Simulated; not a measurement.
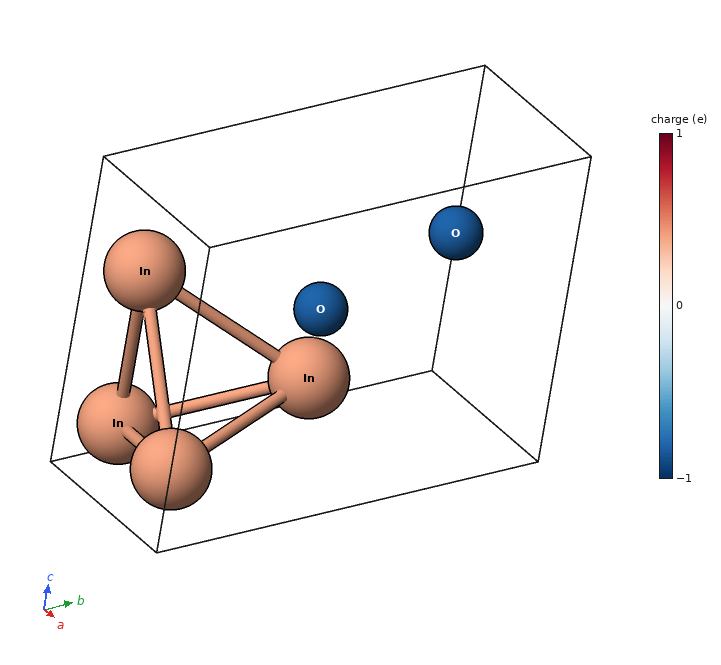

We look at a ball-and-stick model of the crystal slightly off an axis. Lines trace the edges of the simulation cell. The atoms of this In$_{2}$O cell are coloured by their Bader charge.

All computed values are from DFT PBE, scalar-relativistic, plane waves, PAW. Settings: a basis cut at 420 eV, 8×8×8 k-mesh, Gaussian smearing of 0.1 eV, collinear spins. The state is ferromagnetic.

Which element is the most positive, and which the most negative?

Answer. Most positive: In; most negative: O. Charges: about In +0.4 e; O -0.8 e.

Provenance: a structure type filled with these elements by a generator (whether the compound takes this form wasn't checked). Earlier steps of the study may have refined or changed the cell and positions. A calculation with the program used it as input.

Timing: the run behind this (6 atoms in its input, 2 SCF iterations) took 96 s (wall time) on one thread of Arm Neoverse V2, with a peak memory of 0.73 GiB. The host was shared with other jobs. The program was a development build.
